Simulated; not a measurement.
System: Ni, space group Pm-3m (No. 221).

The given structure:
```xyz
1
Lattice="2.3681 0.0000 0.0000 0.0000 2.3681 0.0000 0.0000 0.0000 2.3681" Properties=species:S:1:pos:R:3 pbc="T T T"
Ni    0.0000    0.0000    0.0000
```

Input of one of the runs behind the figure:
```
crystal:
  lattice:
    - [2.3360611771, 0.0, 0.0]
    - [0.0, 2.3360611771, 0.0]
    - [0.0, 0.0, 2.3360611771]
  atoms:
    - { symbol: Ni, position: [0.0, 0.0, 0.0], spin: 0.539 }
hamiltonian:
  xc: blyp
  pseudopotentials:
    kind: paw
    paw:
      Ni: "pseudopotentials/Ni.paw"
basis:
  ecutwfc: 420
  fft_grid_basis: typed
kpoints:
  mp_grid: { grid: [15, 15, 15], shift: [0, 0, 0] }
magnetization:
  spin_polarized: true
scf:
  occupations: { method: fermi_dirac, width: 0.05 }
  lower_state_search: "off"
output:
  stress: true
```

Method: plane-wave DFT, scalar-relativistic PAW made under PBE with cores redone for the functional, no dispersion; the given relaxed cell is scaled uniformly, energy at zero smearing counts from the unscaled cell, pressure at the given Fermi-Dirac smearing is positive in compression. Level: BLYP, spin-polarised. The state reached is ferromagnetic.

- wave cutoff: 420 eV
- smearing width: 0.05 eV
- k mesh: 15×15×15

V(given) is 13.28 Å³/atom.

Describe the result: the energy change per atom and pressure against V/V(given). The V/V(given) takes the values 0.88, 0.92, 0.96, 1.00, 1.04, 1.08, 1.12.

A third-order Birch–Murnaghan fit gives V0 = 13.27 Å³/atom, B0 = 117 GPa and B′ = 5.6. The energy change per atom is 90.66 meV at V/V(given) 0.88 and 54.93 meV at 1.12; the lowest computed point is at V/V(given) 1.00 (0.00 meV), and no other minimum shows. The pressure falls from 21.19 GPa at V/V(given) 0.88 to −9.65 GPa at 1.12, and changes sign near 1.00.

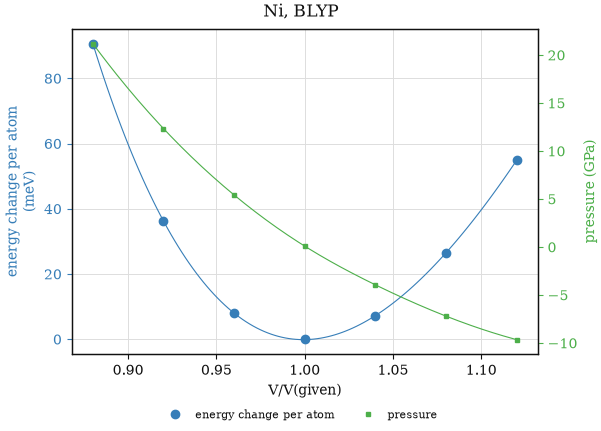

Note: search for a lower magnetic state is off.

Cost: 7 timed runs behind this (BLYP equation of state) took 2.1 to 4.4 s of wall time each (median 2.9 s), on 2 threads of Arm Neoverse V1. The hosts were shared with other jobs. The program was a development build.
